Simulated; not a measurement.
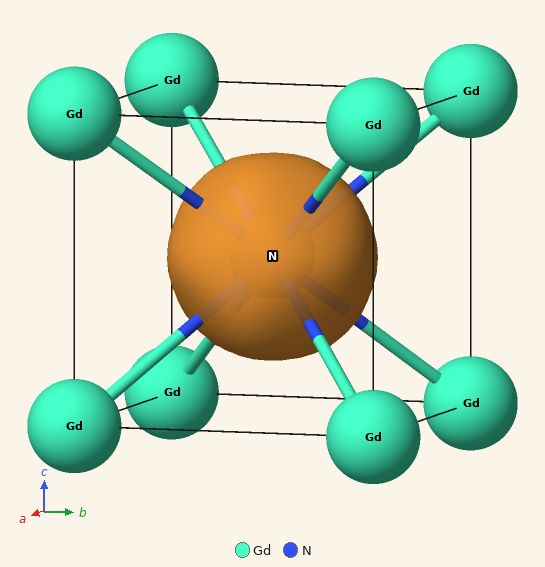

GdN. Isosurface of the ELF at 0.65 (orange), seen slightly off an axis. Only the valence region is drawn (cores and ρ < 0.01 e/Å³ removed). Sticks mark near contacts.

Space group P4mm; started from the CsCl prototype, which need not be the ambient phase; changed on purpose from its base cell (atom 2 (N) moved 0.02 A along z); spin-polarised.

The calculation used DFT r2SCAN, scalar-relativistic, plane waves, PAW.

Core electrons are frozen (PAW), and the valence fields are smoothed inside the atomic spheres.

```cif
data_structure
_symmetry_space_group_name_H-M 'P 1'
_symmetry_Int_Tables_number 1
_cell_length_a 3.0189
_cell_length_b 3.0189
_cell_length_c 3.0189
_cell_angle_alpha 90.000
_cell_angle_beta 90.000
_cell_angle_gamma 90.000
_cell_volume 27.51
loop_
_atom_site_label
_atom_site_type_symbol
_atom_site_fract_x
_atom_site_fract_y
_atom_site_fract_z
_atom_site_occupancy
Gd1 Gd 0.00000 0.00000 0.00000 1
N1 N 0.50000 0.50000 0.50662 1
```

What do the ELF domains correspond to?

Answer. At this value the surface marks out one region wrapped around N (its valence shell), counted in one cell of 2 atoms. Regions shared between cells count once. Profiles from the grid: Gd–N (2.60 Å): the ELF peaks at about 0.85 in the valence shell of N, 0.7 Å from its nucleus, and drops to about 0.15 between the two atoms (no localised pair shows between them).

Does the calculation give a band gap?

Answer. It has no gap at the Fermi level in this calculation; for some compounds with open d or f shells that is a failure of the functional, or of the magnetic order tried, and not a property.

How are the moments arranged in this solution?

Answer. Parallel moments, as they must be, since the calculation's own cell holds one magnetic site; site moments Gd: +6.9 μB in one cell of 2 atoms, with smaller moments on other sites: N (up to −0.11 μB).

Time and hardware: the r2SCAN single point behind this (2 atoms in its input) needed 25 s of wall time on 2 threads of Arm Neoverse V2, with a peak memory of 0.61 GiB. Command: `dft run input.yaml --threads 2 --pin off --max-ram 2662MiB --backend cpu --events-out ev --progress --plain --runs-dir out`. The host was shared, so the time is rough. The program was a development build.
